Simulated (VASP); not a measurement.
# Geometry relaxation of SiC (part 2 of 4)

Continued. System: SiC (P6₃mc, 12 atoms in the cell). Method: Kohn-Sham DFT of a periodic cell, PBEsol, VASP PAW PBE potentials, recommended, no spin polarisation (VASP 6.6.1); cutoff 600 eV, 8×8×2 k-mesh, fermi-dirac of 0.05 eV. The structure was built on a prototype by a generator; it need not be a known phase.

Geometry of the input (Å; fractional positions):
```
3.0800  0.0000  0.0000
-1.5400  2.6674  0.0000
0.0000  -0.0000  15.1100
Si 0.0000  0.0000  1.0000
Si 0.3333  0.6667  0.1667
Si 0.6667  0.3333  0.3332
Si 0.0000  0.0000  0.5000
Si 0.6667  0.3333  0.6667
Si 0.3333  0.6667  0.8332
C  0.0000  0.0000  0.1253
C  0.3333  0.6667  0.2917
C  0.6667  0.3333  0.4582
C  0.0000  0.0000  0.6253
C  0.6667  0.3333  0.7917
C  0.3333  0.6667  0.9582
```

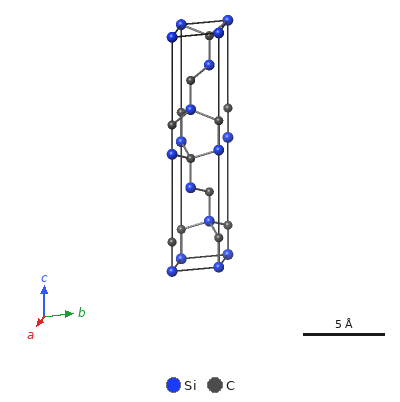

Fig. 1: The starting structure (ball-and-stick view of the cell of the calculation, seen slightly off an axis).

Parts of OUTCAR, continued
```
 Subroutine IBZKPT returns following result:
 ===========================================

 Found     20 irreducible k-points:

 Following reciprocal coordinates:
            Coordinates               Weight
  0.000000  0.000000  0.000000      1.000000
  0.125000 -0.000000  0.000000      6.000000
  0.250000 -0.000000  0.000000      6.000000
  0.375000 -0.000000  0.000000      6.000000
  0.500000 -0.000000  0.000000      3.000000
  0.125000  0.125000  0.000000      6.000000
  0.250000  0.125000  0.000000     12.000000
  0.375000  0.125000  0.000000     12.000000
  0.250000  0.250000  0.000000      6.000000
  0.375000  0.250000  0.000000      6.000000
  0.000000  0.000000  0.500000      1.000000
  0.125000 -0.000000  0.500000      6.000000
  0.250000 -0.000000  0.500000      6.000000
  0.375000 -0.000000  0.500000      6.000000
  0.500000 -0.000000  0.500000      3.000000
  0.125000  0.125000  0.500000      6.000000
  0.250000  0.125000  0.500000     12.000000
  0.375000  0.125000  0.500000     12.000000
  0.250000  0.250000  0.500000      6.000000
  0.375000  0.250000  0.500000      6.000000
   k-points           NKPTS =     20   k-points in BZ     NKDIM =     20   number of bands    NBANDS=     31
   number of dos      NEDOS =    301   number of ions     NIONS =     12
   total plane-waves  NPLWV =  98784
   dimension x,y,z NGX =    28 NGY =   28 NGZ =  126
   dimension x,y,z NGXF=    56 NGYF=   56 NGZF=  252
   ions per type =               6   6
   NGX,Y,Z   is equivalent  to a cutoff of  15.11, 15.11, 13.86 a.u.
   NGXF,Y,Z  is equivalent  to a cutoff of  30.23, 30.23, 27.73 a.u.
 SYSTEM =  unknown system
   PREC   = accura    normal or accurate (medium, high low for compatibility)
   ISTART =      0    job   : 0-new  1-cont  2-samecut
   ICHARG =      2    charge: 1-file 2-atom 10-const
   ISPIN  =      1    spin polarized calculation?
   LNONCOLLINEAR =      F non collinear calculations
   LSORBIT =      F    spin-orbit coupling
   LASPH  =      T    aspherical Exc in radial PAW
   ENCUT  =  600.0 eV  44.10 Ry    6.64 a.u.   6.15  6.15 30.18*2*pi/ulx,y,z
   NELM   =    100;   NELMIN=  2; NELMDL= -5     # of ELM steps
   EDIFF  = 0.1E-05   stopping-criterion for ELM
   LREAL  =      F    real-space projection
   EDIFFG = -.1E-01   stopping-criterion for IOM
   NSW    =     60    number of steps for IOM
   IBRION =      2    ionic relax: 0-MD 1-quasi-New 2-CG
   NFREE  =      1    steps in history (QN), initial steepest desc. (CG)
   ISIF   =      3    stress and relaxation
   ISYM   =      2    0-nonsym 1-usesym 2-fastsym
   POTIM  = 0.5000    time-step for ionic-motion
   TEBEG  =    0.0;   TEEND  =   0.0 temperature during run
   PSTRESS=  200.0 pullay stress
   NELECT =      48.0000    total number of electrons
   NUPDOWN=      -1.0000    fix difference up-down
   EMIN   =  10.00;   EMAX   =-10.00  energy-range for DOS
   EFERMI =   0.00;   METHOD = LEGACY
   ISMEAR =    -1;   SIGMA  =   0.05  broadening in eV -4-tet -1-fermi 0-gaus
   EFERMI_NEDOS =   21; number of points for ismear=-14 and -15
   IALGO  =     38    algorithm
   IMIX   =      4    mixing-type and parameters
     AMIX     =   0.40;   BMIX     =  1.00
     AMIX_MAG =   1.60;   BMIX_MAG =  1.00
  volume/ion in A,a.u.               =      10.34        69.81
  Fermi-wavevector in a.u.,A,eV,Ry     =   1.192678  2.253834 19.354015  1.422480
  Thomas-Fermi vector in A             =   2.328710
   LORBIT       =      0    0 simple, 1 ext, 2 COOP (PROOUT), +10 PAW based schemes
   GGA     = PS    functional components
   LHFCALC =     F    Hartree Fock is set to
   AEXX    =    0.0000 exact exchange contribution
   IVDW    =     0    specifies the selected vdW correction
   LEPSILON=     F    determine dielectric tensor
   LRPA    =     F    only Hartree local field effects (RPA)
 conjugate gradient relaxation of ions
 non-spin polarized calculation
  energy-cutoff  :      600.00
  volume of cell :      124.14
 maximum number of plane-waves:      4172
 NGX is ok and might be reduce to    28
   NGX = 13   NGY = 13   NGZ = 61

--------------------------------------- Ionic step        1  -------------------------------------------

 number of electron      48.0000002 magnetization

 Free energy of the ion-electron system (eV)
  ---------------------------------------------------
  ext. energy  EPLUGINS =         0.00000000
  ---------------------------------------------------
  free energy    TOTEN  =       -95.50828451 eV

  energy without entropy =      -95.50828451  energy(sigma->0) =      -95.50828451

------------------------ aborting loop because EDIFF is reached ----------------------------------------

  FORCE on cell =-STRESS in cart. coord.  units (eV):
  Direction    XX          YY          ZZ          XY          YZ          ZX
  --------------------------------------------------------------------------------------
  -------------------------------------------------------------------------------------
  Total        0.0002590      0.0002590      0.0373565      0.0000000      0.0000000      0.0000000
  in kB        0.0033424      0.0033424      0.4821481      0.0000000      0.0000000      0.0000000
  external PRESSURE =    -199.8370557 kB  Pullay stress =     200.0000000 kB

 VOLUME and BASIS-vectors are now :
 -----------------------------------------------------------------------------
  energy-cutoff  :      600.00
  volume of cell :      124.14
      direct lattice vectors                 reciprocal lattice vectors
     3.080004532  0.000000000  0.000000000     0.324674847  0.187451110  0.000000000
    -1.540002266  2.667362168  0.000000000     0.000000000  0.374902221  0.000000000
     0.000000000  0.000000000 15.109954097     0.000000000  0.000000000  0.066181538

 POSITION                                       TOTAL-FORCE (eV/Angst)
 -----------------------------------------------------------------------------------
      0.00000      0.00000     15.10931         0.000000      0.000000      0.000931
     -0.00000      1.77824      2.51851        -0.000000      0.000000      0.002078
      1.54000      0.88912      5.03435         0.000000      0.000000     -0.001520
      0.00000      0.00000      7.55433        -0.000000      0.000000      0.000931
      1.54000      0.88912     10.07349         0.000000     -0.000000      0.002078
     -0.00000      1.77824     12.58933        -0.000000      0.000000     -0.001520
      0.00000      0.00000      1.89348         0.000000     -0.000000      0.000563
     -0.00000      1.77824      4.40740         0.000000     -0.000000     -0.000937
      1.54000      0.88912      6.92308         0.000000      0.000000     -0.001114
      0.00000      0.00000      9.44846         0.000000      0.000000      0.000563
      1.54000      0.88912     11.96238        -0.000000      0.000000     -0.000937
     -0.00000      1.77824     14.47806        -0.000000     -0.000000     -0.001114
 -----------------------------------------------------------------------------------
    total drift:                               -0.000000     -0.000000     -0.000471

  FREE ENERGIE OF THE ION-ELECTRON SYSTEM (eV)
  ---------------------------------------------------
  free  energy   TOTEN  =       -95.5082845073 eV

  energy  without entropy=      -95.5082845065  energy(sigma->0) =      -95.50828451

  enthalpy is  TOTEN    =       -80.0124167671 eV   P V=       15.4958677402

--------------------------------------- Ionic step        2  -------------------------------------------

 number of electron      48.0000000 magnetization

 E-fermi :  11.3488     XC(G=0): -12.3542     alpha+bet :-19.9322

 val. band max:       10.4235440305   @ k =   0.0000   0.0000   0.0000
 cond. band min:      12.2730223383   @ k =   0.5000  -0.0000   0.0000
 fundamental gap:      1.8494783078
 Fermi energy:        11.3487961470

 k-point     1 :       0.0000    0.0000    0.0000
  band No.  band energies     occupation
      1      -6.6580      2.00000
      2      -6.0539      2.00000
      3      -6.0041      2.00000
      4      -4.2393      2.00000
      5      -4.2026      2.00000
      6      -2.2723      2.00000
      7       0.6170      2.00000
      8       3.5026      2.00000
      9       3.5498      2.00000
     10       7.8226      2.00000
     11       7.8616      2.00000
     12       9.2285      2.00000
     13       9.2285      2.00000
     14       9.4159      2.00000
     15       9.4159      2.00000
     16       9.5508      2.00000
     17       9.5508      2.00000
     18      10.0246      2.00000
     19      10.0246      2.00000
     20      10.1180      2.00000
     21      10.1180      2.00000
     22      10.3858      2.00000
     23      10.4235      2.00000
     24      10.4235      2.00000
     25      17.3129      0.00000
     26      17.4478      0.00000
     27      17.9322      0.00000
     28      18.3065      0.00000
     29      18.3066      0.00000
     30      18.3841      0.00000
     31      18.7193      0.00000

 k-point     2 :       0.1250   -0.0000    0.0000
  band No.  band energies     occupation
      1      -6.3425      2.00000
      2      -5.7426      2.00000
      3      -5.6918      2.00000
      4      -3.9420      2.00000
      5      -3.9047      2.00000
      6      -2.0096      2.00000
      7       0.9223      2.00000
      8       3.7209      2.00000
      9       3.7718      2.00000
     10       7.5885      2.00000
     11       7.7037      2.00000
     12       7.7490      2.00000
     13       8.1843      2.00000
     14       8.2604      2.00000
     15       8.6513      2.00000
     16       8.9630      2.00000
     17       9.0447      2.00000
     18       9.0498      2.00000
     19       9.1379      2.00000
     20       9.5307      2.00000
     21       9.7977      2.00000
     22       9.8590      2.00000
     23      10.2171      2.00000
     24      10.3294      2.00000
     25      16.4068      0.00000
     26      16.8585      0.00000
     27      17.0414      0.00000
     28      17.7135      0.00000
     29      18.2231      0.00000
     30      18.5608      0.00000
     31      18.8089      0.00000

 k-point     3 :       0.2500   -0.0000    0.0000
  band No.  band energies     occupation
      1      -5.4111      2.00000
      2      -4.8264      2.00000
      3      -4.7718      2.00000
      4      -3.0788      2.00000
      5      -3.0391      2.00000
      6      -1.2801      2.00000
      7       1.8013      2.00000
      8       3.9748      2.00000
      9       4.0787      2.00000
     10       5.0734      2.00000
     11       5.3298      2.00000
     12       5.5109      2.00000
     13       6.4553      2.00000
     14       6.5466      2.00000
     15       7.3267      2.00000
     16       7.7199      2.00000
     17       8.1229      2.00000
     18       8.1782      2.00000
     19       8.3162      2.00000
     20       8.6130      2.00000
     21       9.1880      2.00000
     22       9.2331      2.00000
     23       9.7008      2.00000
     24       9.9095      2.00000
     25      14.3727      0.00000
     26      14.5946      0.00000
     27      15.3813      0.00000
     28      15.8822      0.00000
     29      17.1917      0.00000
     30      17.5301      0.00000
     31      18.0838      0.00000

 k-point     4 :       0.3750   -0.0000    0.0000
  band No.  band energies     occupation
      1      -3.9319      2.00000
      2      -3.3932      2.00000
      3      -3.3250      2.00000
      4      -1.8249      2.00000
      5      -1.7847      2.00000
      6      -0.5144      2.00000
      7       1.9219      2.00000
      8       2.2117      2.00000
      9       2.6094      2.00000
     10       3.2313      2.00000
     11       3.5506      2.00000
     12       3.8700      2.00000
     13       5.0189      2.00000
     14       5.9667      2.00000
     15       6.2451      2.00000
     16       7.0380      2.00000
     17       7.4768      2.00000
     18       7.5250      2.00000
     19       7.5266      2.00000
     20       8.4503      2.00000
     21       8.6435      2.00000
     22       8.6873      2.00000
     23       9.0886      2.00000
     24       9.4649      2.00000
     25      12.8235      0.00000
     26      13.0362      0.00000
     27      14.2645      0.00000
     28      14.7598      0.00000
     29      16.0624      0.00000
     30      16.3684      0.00000
     31      16.8007      0.00000

 k-point     5 :       0.5000   -0.0000    0.0000
  band No.  band energies     occupation
      1      -2.4256      2.00000
      2      -2.2695      2.00000
      3      -2.0034      2.00000
      4      -1.4902      2.00000
      5      -1.3016      2.00000
      6      -0.7852      2.00000
      7       0.9305      2.00000
      8       1.2978      2.00000
      9       1.7113      2.00000
     10       1.7761      2.00000
     11       3.0533      2.00000
     12       3.2198      2.00000
     13       5.1834      2.00000
     14       5.2826      2.00000
     15       6.7957      2.00000
     16       7.0198      2.00000
     17       7.2276      2.00000
     18       7.2440      2.00000
     19       7.2905      2.00000
     20       7.9730      2.00000
     21       8.4383      2.00000
     22       8.4822      2.00000
     23       8.5853      2.00000
     24       9.2883      2.00000
     25      12.2730      0.00000
     26      12.5718      0.00000
     27      13.8609      0.00000
     28      14.4879      0.00000
     29      15.4805      0.00000
     30      15.6702      0.00000
     31      16.9069      0.00000

 [... the levels of 14 k-points are left out ...]

 k-point    20 :       0.3750    0.2500    0.5000
  band No.  band energies     occupation
      1      -1.6009      2.00000
      2      -1.6009      2.00000
      3      -1.1868      2.00000
      4      -1.1868      2.00000
      5      -0.7146      2.00000
      6      -0.7146      2.00000
      7       1.8042      2.00000
      8       1.8042      2.00000
      9       2.6145      2.00000
     10       2.6145      2.00000
     11       3.0607      2.00000
     12       3.0607      2.00000
     13       4.0215      2.00000
     14       4.0215      2.00000
     15       4.4775      2.00000
     16       4.4775      2.00000
     17       5.6276      2.00000
     18       5.6276      2.00000
     19       6.6858      2.00000
     20       6.6858      2.00000
     21       7.4205      2.00000
     22       7.4205      2.00000
     23       8.2481      2.00000
     24       8.2481      2.00000
     25      14.0395      0.00000
     26      14.0395      0.00000
     27      14.9069      0.00000
     28      14.9069      0.00000
     29      16.8592      0.00000
     30      16.8592      0.00000
     31      18.2159      0.00000

------------------------ aborting loop because EDIFF is reached ----------------------------------------

  FORCE on cell =-STRESS in cart. coord.  units (eV):
  Direction    XX          YY          ZZ          XY          YZ          ZX
  --------------------------------------------------------------------------------------
  -------------------------------------------------------------------------------------
  Total       39.5570966     39.5570966     39.0818766      0.0000000      0.0000000      0.0000000
  in kB      619.1156965    619.1156965    611.6779377      0.0000000      0.0000000      0.0000000
  external PRESSURE =     416.6364436 kB  Pullay stress =     200.0000000 kB

 VOLUME and BASIS-vectors are now :
 -----------------------------------------------------------------------------
  energy-cutoff  :      600.00
  volume of cell :      102.37
      direct lattice vectors                 reciprocal lattice vectors
     2.888133264  0.000000000  0.000000000     0.346244411  0.199904304  0.000000000
    -1.444066632  2.501196776 -0.000000000    -0.000000000  0.399808607  0.000000000
     0.000000000  0.000000000 14.170921307    -0.000000000  0.000000000  0.070567042

 POSITION                                       TOTAL-FORCE (eV/Angst)
```

The PBEsol cell relaxation behind this (12 atoms in its input) took 1.9 min (wall time) on 4 MPI ranks of Intel Xeon Platinum 8488C (Sapphire Rapids). Launch command: `mpirun -np 4 vasp_std > vasp.out`. The host was shared, so the time is rough.
